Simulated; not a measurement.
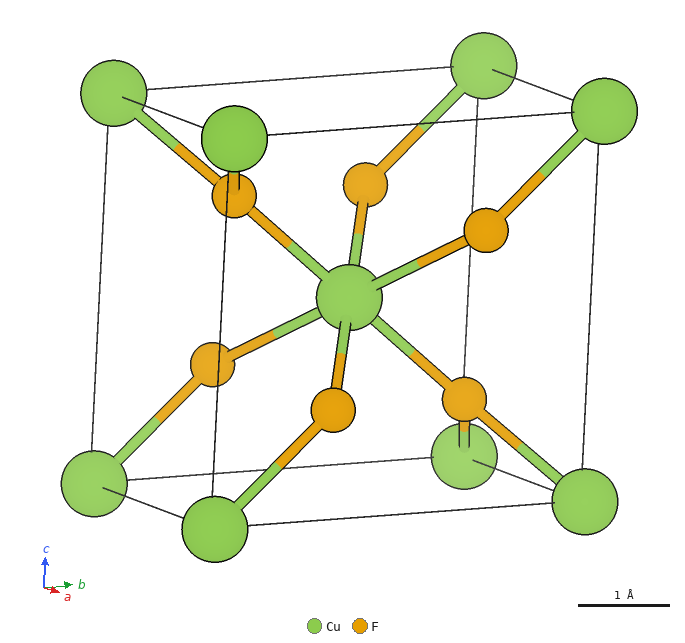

Drawn in the ball-and-stick manner and seen slightly off an axis. The wireframe shows the simulation cell.

```xyz
6
Lattice="3.2811 0.0000 -0.0006 -0.0002 4.4667 -0.0001 0.5328 0.0003 4.4531" Properties=species:S:1:pos:R:3 pbc="T T T"
Cu    3.8043    0.0558    4.4368
Cu    1.8973    2.2890    2.2106
F     3.3156    1.4646    1.2270
F     1.8531    3.6979    0.9673
F     0.4790    3.1134    3.1941
F     1.9415    0.8801    3.4539
```

The numbers come from DFT, PAW plane waves, r2SCAN, using wavefunction cutoff 500 eV, the zone sampled with 5×4×4 points, Fermi-Dirac smearing of 0.1 eV, collinear spins.

> What does the calculation find for the magnetism?

In the lowest state found: antiferromagnetic (within this cell). Site moments: 1 Cu +0.7 μB and 1 Cu −0.7 μB. The net spin moment of the whole cell is 0.0 μB.

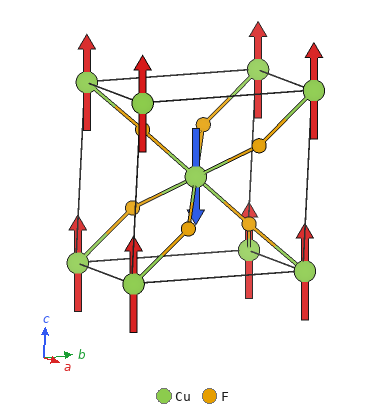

Arrows are the site magnetic moments above 0.25 μB (those induced on non-metal atoms are left out); longer means larger, and red and blue are up and down (without spin-orbit coupling the axis itself is arbitrary).

Origin of the cell: a known structure type with the cell strained and the atoms shaken on purpose. A relaxation with DFT, PAW plane waves, r2SCAN gave the geometry drawn.

At this level of theory the cell isn't at rest (compressed, at 5 GPa), so its distances can differ from those at equilibrium, the more so the softer the solid, and its magnetic state may change on relaxation.

Cost: the run behind this (6 atoms in its input) took 3.9 min on 2 threads of AMD EPYC 9R45 (Zen 5), with a peak memory of 0.67 GiB. Launch command: `dft run input.yaml --threads 2 --pin off --max-ram 4096MiB --backend cpu --events-out ev --progress --plain --runs-dir out`. The host was shared, and the program was a development build.
